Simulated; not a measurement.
B48N48H: several calculations on one system

### Relaxation

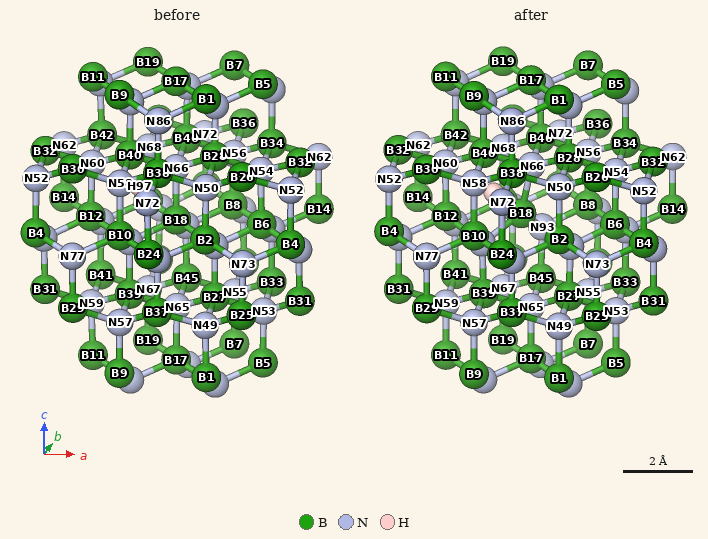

The structure of a defect cell of composition B₄₈N₄₈H (cell charge −1) before (left) and after (right) a relaxation, at one scale.

A ball-and-stick model of the atoms within 5.0 Å of the atom that moves most (axes of the cell of the calculation (origin shifted)), seen slightly off an axis.

Level of theory: DFT, PBEsol, PAW, plane waves. Set-up: plane-wave cutoff 420 eV; k-point mesh 1 × 1 × 1; mesh shifted by (0.25, 0.25, 0.25); no spin polarisation; atoms relaxed in a fixed cell; force threshold 0.03 eV/Å; at most 80 steps.

Describe what moved and what it gained.

Answer. After 11 geometry steps the energy has fallen by 3.639 eV per cell of the calculation. Largest force component: 3 eV/Å at the start, 0.018 eV/Å at the end. The atom that moves furthest is a B atom (0.37 Å along [−2 1 1]). By element the largest moves are B 0.37 Å, H 0.21 Å, N 0.12 Å. The cell stays as it was. Some distances before and after: B–H 1.645 → 1.175 Å, B–N 1.605 → 2.040 Å, B–B 2.553 → 2.219 Å, B–B 2.517 → 2.211 Å. New near contacts form, among them: B–H (1.64 → 1.17 Å). Bond angles that change, for instance: B–N–B 110.0° → 90.2°, B–N–B 108.6° → 90.7°, B–N–B 111.1° → 122.5°. The run took 8.1 s on 1 × NVIDIA GB200 with 8 threads of Arm Neoverse-V2, peak memory 1.8 GiB.

Limits of the set-up: the periodic images lie only 7.6 Å apart, so the values are limited by the cell's size; the cell is charged, on a uniform background, and energies carry no finite-size correction.

### Relaxation

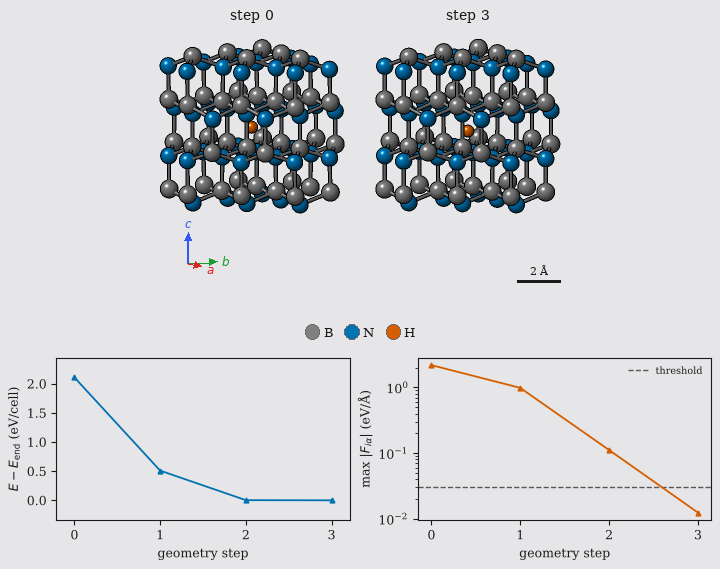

First and last geometry of a relaxation of a defect cell of composition B$_{48}$N$_{48}$H, with the history of the run. Style: ball-and-stick. Shown: the atoms within 5.0 Å of the atom that moves most (axes of the cell of the calculation (origin shifted)), slightly off an axis.

Theory: DFT, PBEsol, PAW, plane waves. Settings: plane-wave cutoff 420 eV; k-point mesh 1 × 1 × 1; mesh shifted by (0.25, 0.25, 0.25); collinear spin; atoms relaxed in a fixed cell; force threshold 0.03 eV/Å; at most 80 steps.

Question: Read the history and describe the run.

Answer: It converged. After 3 geometry steps the energy has fallen by 2.108 eV per cell of the calculation. The largest force component goes from 2.2 to 0.012 eV/Å. The atom that moves furthest is the H atom (0.18 Å along −c). By element the largest moves are H 0.18 Å, N 0.08 Å, B 0.06 Å. The lattice vectors keep their values. Near-neighbour distances that change, for instance: B–N 1.505 → 1.577 Å, B–N 1.626 → 1.557 Å, B–N 1.636 → 1.575 Å, B–N 1.606 → 1.560 Å. Among the angles between lasting bonds that change: N–B–N 113.4° → 108.8°, B–N–B 111.0° → 106.7°, N–B–N 106.3° → 110.3°.

Limits of the set-up: the periodic images lie only 7.6 Å apart, so the values are limited by the cell's size.

### Defect

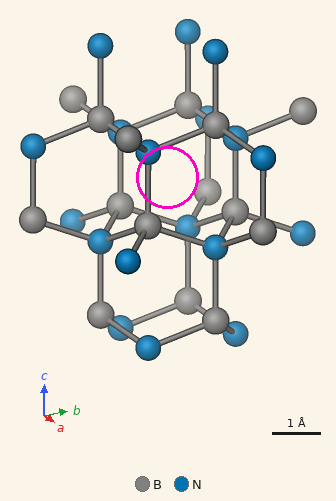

Perfect BN. Style: ball-and-stick. Shown: the atoms within 3.8 Å of one point, slightly off an axis.

Computed with DFT, PBEsol, PAW, plane waves. Settings: plane-wave cutoff 420 eV; k-point mesh 1 × 1 × 1; mesh shifted by (0.25, 0.25, 0.25); no spin polarisation. Fermi-Dirac smearing of 0.01 eV. A uniform background neutralises the charged cell. The axes drawn are those of the host's conventional cell.

An extra hydrogen atom is put between the host's atoms (an interstitial) at the ringed place, in charge state −1. The supercell has 96 sites, and the atoms are relaxed at the host's cell.

**Predict the relaxed surroundings of the defect.**

The H atom starts at a place that has, in the undisturbed host, about 6 N at 1.66 to 1.97 Å, 6 B at 1.66 to 1.98 Å around it and ends with 1 B at 1.17 Å. Of the host's atoms, a boron atom moves furthest from its site, by 0.40 Å. The H atom itself moves about 0.21 Å from where it was put, the exact value depending on how a shift of the host is counted.

The relaxed defect, seen from the same direction:

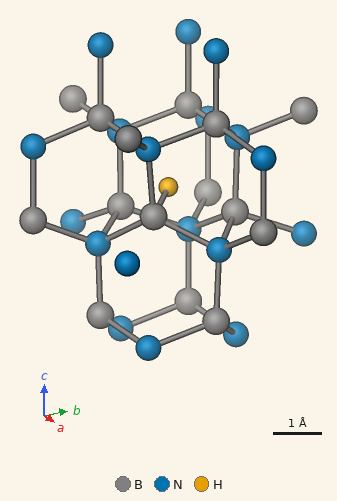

Limits of the set-up: the periodic images lie only 7.6 Å apart, so the values are limited by the cell's size; the cell is charged, on a uniform background, and energies carry no finite-size correction.

### Defect

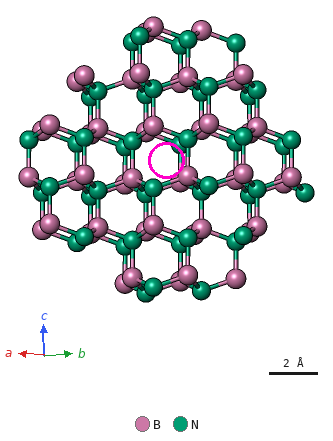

Perfect BN. Style: ball-and-stick. Shown: the atoms within 6.0 Å of one point, in a slice 5.0 Å thick across the line of sight, from a free direction.

Computed with DFT, PBEsol, PAW, plane waves. Set-up: plane-wave cutoff 420 eV; k-point mesh 1 × 1 × 1; mesh shifted by (0.25, 0.25, 0.25); collinear spin. Fermi-Dirac smearing of 0.01 eV. The axes drawn are those of the host's conventional cell.

An extra hydrogen atom is put between the host's atoms (an interstitial) at the ringed place, in charge state 0. The supercell has 96 sites, and the atoms are relaxed at the host's cell.

Predict the relaxed surroundings of the defect.

Answer. The H atom starts at a place that has, in the undisturbed host, about 6 N at 1.66 to 1.97 Å, 6 B at 1.66 to 1.98 Å around it and ends with 3 B at 1.59 Å, 6 N at 1.77 to 1.90 Å. Of the host's atoms, a nitrogen atom moves furthest from its site, by 0.04 Å. The H atom itself moves about 0.18 Å from where it was put, the exact value depending on how a shift of the host is counted. The cell's net moment is 1.00 μB.

The relaxed defect, seen from the same direction:

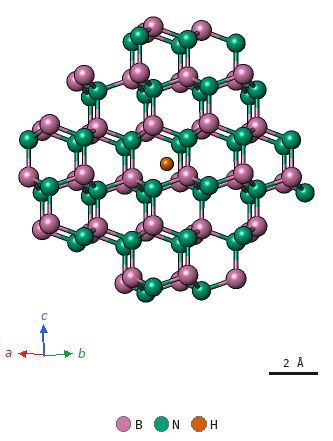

Limits of the set-up: the periodic images lie only 7.6 Å apart, so the values are limited by the cell's size.
